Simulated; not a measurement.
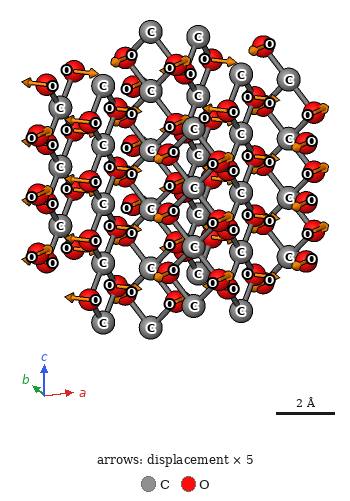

This is a relaxation of a crystal of CO2 (built on the MgF2-58 type type). The starting structure is drawn; orange arrows show the displacements (the part carried along by the change of the cell is left out), 5 times their true length.

A ball-and-stick model of the atoms within 5.8 Å of the atom that moves most (axes of the cell of the calculation), seen slightly off an axis.

These are results of DFT, r2SCAN+rVV10, plane waves, PAW, not measurements. Settings: plane-wave cutoff 500 eV; k-point mesh 6 × 6 × 10; occupations fermi dirac; smearing width 0.03 eV; no spin polarisation; cell and atoms relaxed; force threshold 0.01 eV/Å; at most 120 steps.

### Atoms of which element are displaced furthest, and by how much?

Oxygen: up to 0.20 Å, against 0.00 Å for carbon.

### Describe the change and its energy.

After 15 accepted moves (18 points after the start) the energy has fallen by 2.9 meV per atom. The largest force component goes from 0.011 to 0.00074 eV/Å. Pressure: −1.23 GPa at the start and 0.00 GPa at the end. The line search rejected the trial step at point 13 of the run, counted from 0. The SCF was repeated twice at an unchanged geometry on a basis and grid sized afresh for the cell, which shifted the energy by 0.5 meV per atom at most. The largest moves relative to the cell, 0.20 Å, are those of O atoms. C stays in place. Cell: a 5.022 → 4.592 Å (−8.6 %), b 5.071 → 5.243 Å (+3.4 %), c 2.137 → 2.135 Å (−0.1 %). Volume −5.5 %. The space group stays Pnnm (No. 58). The run took 2.3 min on 2 threads of Arm Neoverse V2 (shared host), peak memory 0.63 GiB.
